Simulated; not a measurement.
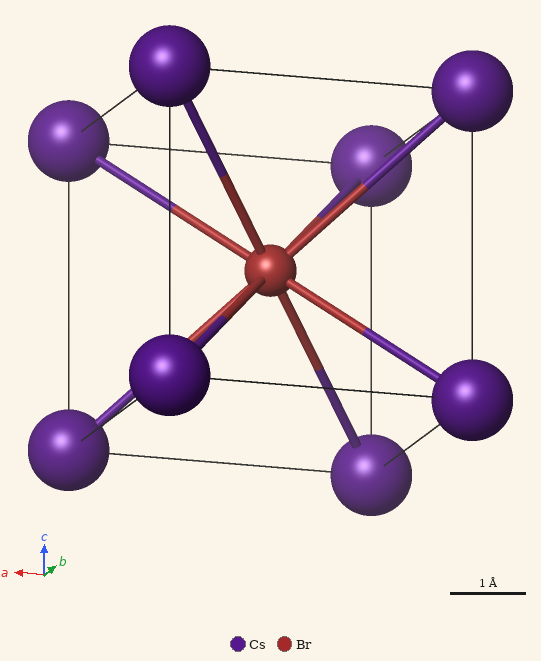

Lattice vibrations of crystalline CsBr (a generated structure), space group Pm-3m (No. 221), at the zone centre. A ball-and-stick model of the cell of the calculation, seen from a free direction.

Method: DFT PBE+D3(BJ), scalar-relativistic, plane waves, PAW. (plane-wave cutoff 420 eV; k-point mesh 6 × 6 × 6; occupations fixed; no spin polarisation)

Frequencies are those without the non-analytic (LO–TO) term.

> Give the spectrum at this point.

The calculation's cell holds 2 atoms, so there are 3 optical modes, in 1 level. The optical modes span T₁u. No level is unstable.

```csv
level,symmetry,frequency (cm⁻¹),activity
1,T₁u,67,infrared-active
```

The modes drawn as arrows (one member of each degenerate set):

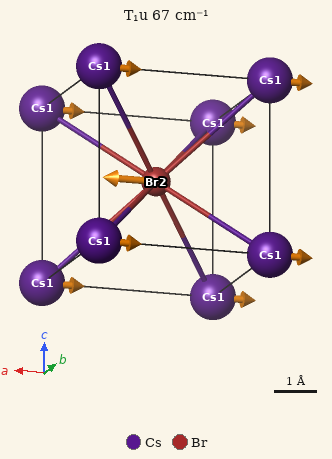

Timing: the PBE+D3(BJ) phonon run behind this took 3.3 min of wall time on one thread of Intel Xeon Platinum 8259CL (Skylake/Cascade Lake), with a peak memory of 0.68 GiB. The host was shared with other jobs. The program was a development build.
